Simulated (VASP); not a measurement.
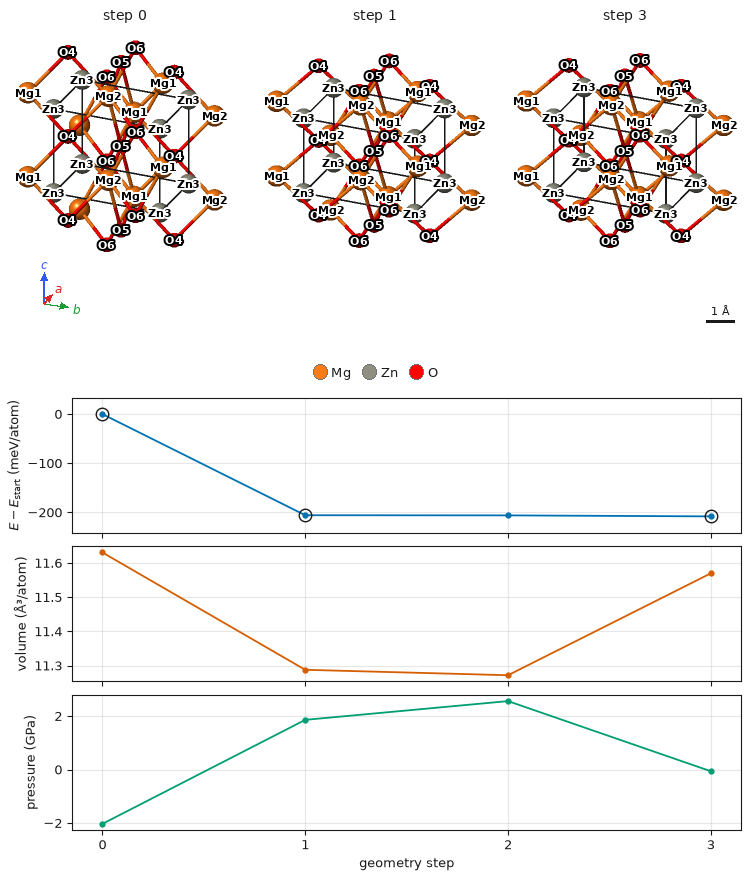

Frames of a relaxation of crystalline Mg2ZnO3 (a generated structure, set up in P6/mmm), marked on the history of the run. Style: ball-and-stick. Shown: the cell of the calculation, from a free direction.

The run lets cell and atoms move.

Theory: VASP 6.6.1, Kohn-Sham DFT of a periodic cell, PBE, VASP PAW PBE potentials, recommended.

Input
```
  PREC = Normal
  ENCUT = 520
  EDIFF = 1E-4
  ISMEAR = 0
  SIGMA = 0.15
  LREAL = F
  LASPH = T
  NELM = 60
  ALGO = Fast
  ISIF = 3
  LWAVE = F
  LCHARG = F
  GGA = PE
  IBRION = 2
  NSW = 24
  EDIFFG = -0.08
```

Command:
```bash
cat potpaw_PBE.64/Mg/POTCAR potpaw_PBE.64/Zn/POTCAR potpaw_PBE.64/O/POTCAR > POTCAR
mpirun -np 1 vasp_std > vasp.out
```

> Describe the path.

The energy falls by 208 meV per atom in 3 geometry steps. All forces vanish by symmetry, so only the cell relaxes. The pressure goes from −2.03 to −0.06 GPa. No atom moves by more than 0.005 Å relative to the cell. Cell: a = b 5.110 → 5.401 Å (+5.7 %), c 3.087 → 2.748 Å (−11.0 %). Volume −0.5 %. Near-neighbour distances that change, for instance: Mg1–Mg1 3.087 → 2.748 Å, Mg1–O4 2.135 → 2.078 Å. Among the angles between lasting bonds that change: Mg1–O5–Mg1 92.6° → 82.8°, O4–Mg2–O4 92.6° → 82.8°, Mg1–O5–Mg2 87.4° → 97.2°. The space group stays P6/mmm (No. 191). From step 0 to 1: volume −2.9 %, energy −206 meV per atom. From step 1 to 3: volume +2.5 %, energy −2.4 meV per atom.

| step | E − E(0), meV/atom | pressure, GPa | volume, Å³/atom |
| --- | --- | --- | --- |
| 0 | 0.00 | -2.03 | 11.631 |
| 1 | -205.70 | 1.86 | 11.288 |
| 2 | -206.02 | 2.56 | 11.272 |
| 3 | -208.06 | -0.06 | 11.570 |

Cost: the PBE cell relaxation behind this (6 atoms in its input) needed 35 s of wall time on one MPI rank of Intel Xeon Platinum 8488C (Sapphire Rapids). The host was shared with other jobs, which can slow a run.
